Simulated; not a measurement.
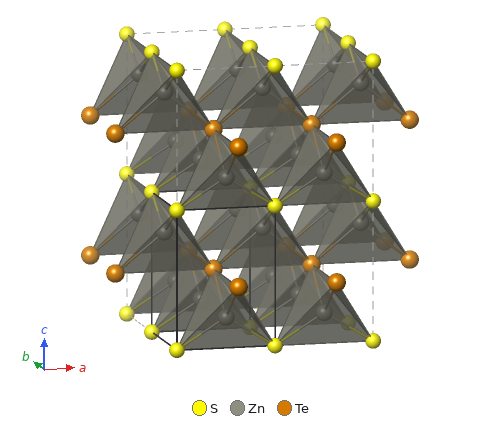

Polyhedra are drawn about Zn (bonds: S–Zn below 2.7 Å and Te–Zn below 3 Å); other atoms are plain spheres.

Zn₂TeS (space group P-4m2, No. 115): the geometry relaxed with the program, DFT, PBE, plane waves, PAW; the starting structure was generated, so it need not be a known form of this composition.

### What figure surrounds each Zn atom, and what does it share with the other drawn polyhedra?

Zn: ZnS2Te2 tetrahedron, sharing corners with twelve neighbours.

### What is the connectivity of the polyhedra: isolated, groups, chains, layers or framework?

They form a three-dimensional framework of corner-sharing tetrahedra.

### How far apart are the centres of linked polyhedra?

Centre to centre across a shared corner: 3.86 to 4.37 Å.

Time and hardware: the PBE relaxation behind this (4 atoms in its input) took 11 s of wall time on 2 threads (processor not recorded). The program was a development build.
